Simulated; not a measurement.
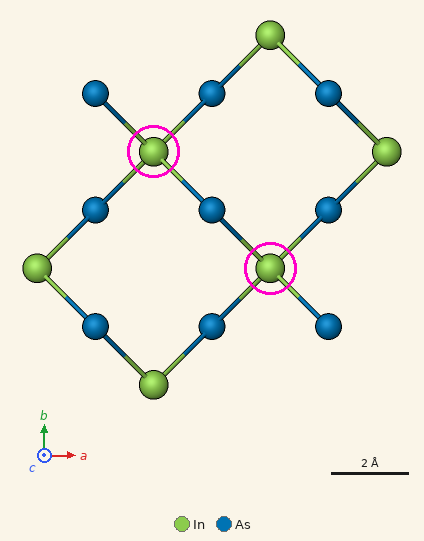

Perfect InAs. The picture is a ball-and-stick view of the atoms within 5.4 Å of one point, in a slice 4.2 Å thick across the line of sight, seen along the c axis.

These are results of DFT, PBEsol, PAW, plane waves, not measurements. Settings: plane-wave cutoff 420 eV; k-point mesh 1 × 1 × 1; mesh shifted by (0.25, 0.25, 0.25); no spin polarisation. Fermi-Dirac smearing of 0.01 eV. A uniform background neutralises the charged cell. The axes drawn are those of the host's conventional cell.

An indium atom is replaced by niobium and an indium atom is taken out (a vacancy), the two sites 4.3 Å apart at the ringed places, in charge state +1. The supercell has 64 sites, and the atoms are relaxed at the host's cell.

Q: How do the neighbours respond?

A: In the host the In atom has 4 As at 2.64 Å; the Nb atom ends with 4 As at 2.41 to 2.52 Å. Around the empty In site the host had 4 As at 2.64 Å; after relaxation the nearest atoms are 3 As at 2.26 to 2.35 Å. Of the host's atoms, an arsenic atom moves furthest from its site, by 0.37 Å. The Nb atom itself moves 0.10 Å from where it was put.

The relaxed defect, seen from the same direction:

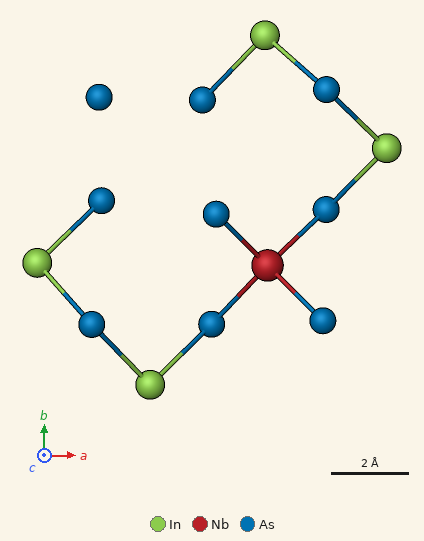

Limits of the set-up: the cell is charged, on a uniform background, and energies carry no finite-size correction.

Cost: the PBEsol relaxation behind this (63 atoms in its input) took 7.2 s of wall time on one NVIDIA GB200 GPU, with 8 threads of Arm Neoverse V2. Command: `dft run in.yaml --threads 8 --pin off --max-ram 118750MiB --runs-dir r --events-out ev --progress --plain --backend cuda --devices 0, --max-vram 170GiB`. The machine was shared with other jobs. The program was a development build.
